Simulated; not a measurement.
System: BaO.

Computed with an electronic-structure code: relaxed lattice of one prototype by several density functionals, zero stress, symmetry kept, spin-unpolarised plane waves.

- prototype: h-MgO (five-fold)
- atoms in cell: 4
- periodic directions: 3

What does the calculation give for the volume per atom by functional? The cases: PBE; r2SCAN; PBEsol.

PBEsol gives 24.123 Å³, r2SCAN 24.865 Å³ and PBE 25.195 Å³. The lattice constant a, in Å, is 4.550 for PBE, 4.537 for r2SCAN and 4.491 for PBEsol. The lattice constant c, in Å, is 5.621 for PBE, 5.579 for r2SCAN and 5.524 for PBEsol.

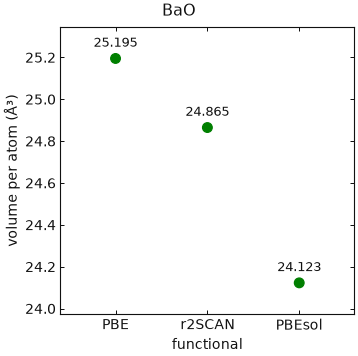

Time and hardware: 3 timed runs behind this (inputs of 4 atoms) needed 26 to 53 s of wall time each, on 2 threads (processor not recorded). The program was a development build.
